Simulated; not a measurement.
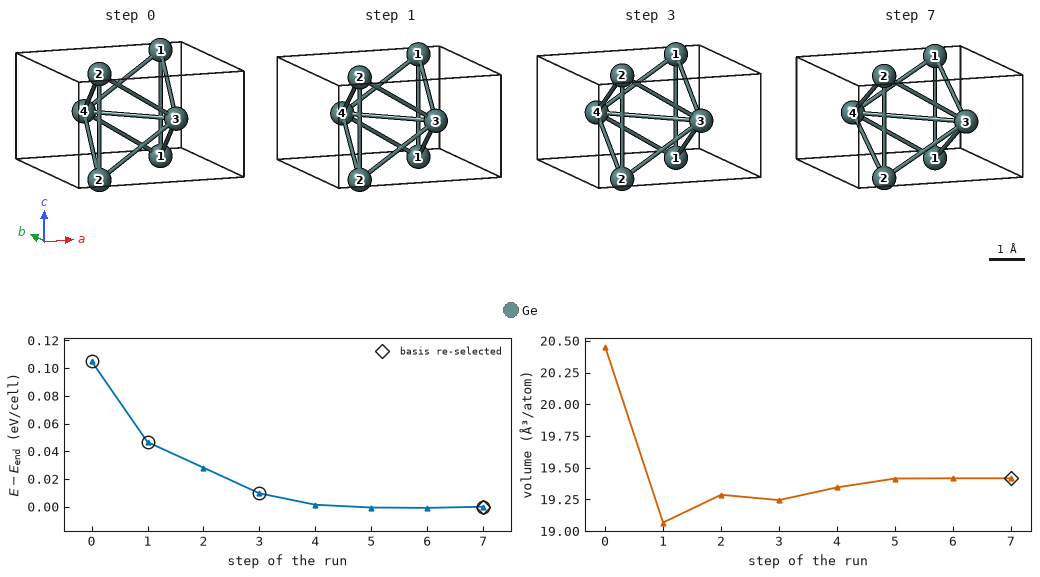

Frames of a relaxation of a crystal of Ge (a generated structure, set up in P4_2/mnm), marked on the history of the run. Style: ball-and-stick. Shown: the cell of the calculation, slightly off an axis.

Level of theory: DFT PBE, scalar-relativistic, plane waves, PAW.

The input:
```yaml
crystal:
  lattice:
    - [5.1220328, 0.0, 0.0]
    - [0.0, 5.1220328, 0.0]
    - [0.0, 0.0, 3.11859387]
  atoms:
    - { symbol: Ge, position: [0.79740801, 0.79740801, 0.0] }
    - { symbol: Ge, position: [0.20259199, 0.20259199, 0.0] }
    - { symbol: Ge, position: [0.70259199, 0.29740801, 0.5] }
    - { symbol: Ge, position: [0.29740801, 0.70259199, 0.5] }
basis:
  ecutwfc: 420
kpoints:
  mp_grid: { grid: [10, 10, 14] }
hamiltonian:
  xc: pbe
scf:
  occupations: { method: gaussian, width: 0.1 }
output:
  forces: true
  stress: true
  eigenvalues: true
relax:
  adjacent_minimum: "off"
  f_tol: 0.01
  max_steps: 80
  cell: { stress_tol: 0.05 }
```

Run as
```bash
dft run input.yaml --threads 1 --pin off --max-ram 2560MiB --backend cpu --events-out ev --progress --plain --runs-dir out
```

### Describe the path.

The energy falls by 0.105 eV per cell of the calculation in 6 accepted moves (7 points after the start). Largest force component: 0.079 eV/Å at the start, 0.00054 eV/Å at the end. Pressure: −2.81 GPa at the start and 0.03 GPa at the end. At 1 point the geometry stayed and the basis and grid were re-selected for the new cell (energy shift of 0.8 meV per cell of the calculation at most each time). The largest moves relative to the cell, 0.34 Å, are those of Ge1, Ge2, Ge3 and Ge4. Ge3 goes along [1 −1 0]. Cell: a = b 5.122 → 5.081 Å (−0.8 %), c 3.119 → 3.008 Å (−3.5 %). Volume −5.1 %. Among the contacts that change: Ge1–Ge2 2.935 → 3.600 Å, Ge1–Ge1 3.119 → 3.008 Å, Ge1–Ge3 3.037 → 2.952 Å. The space group (tolerance 0.01 Å) goes from P4_2/mnm (No. 136) to I4/mmm (No. 139). Cost: 2.7 min on 1 thread of Arm Neoverse V2, with other jobs on the host, peak memory 0.58 GiB. Energy changes below include the shifts from bases selected anew. From step 0 to 1: Ge atoms move most (0.04 Å), volume −6.8 %, energy −58.3 meV per cell of the calculation. From step 1 to 3: Ge atoms move most (0.17 Å), volume +0.9 %, energy −37.0 meV per cell of the calculation. From step 3 to 7: Ge atoms move most (0.12 Å), volume +0.9 %, energy −9.7 meV per cell of the calculation.
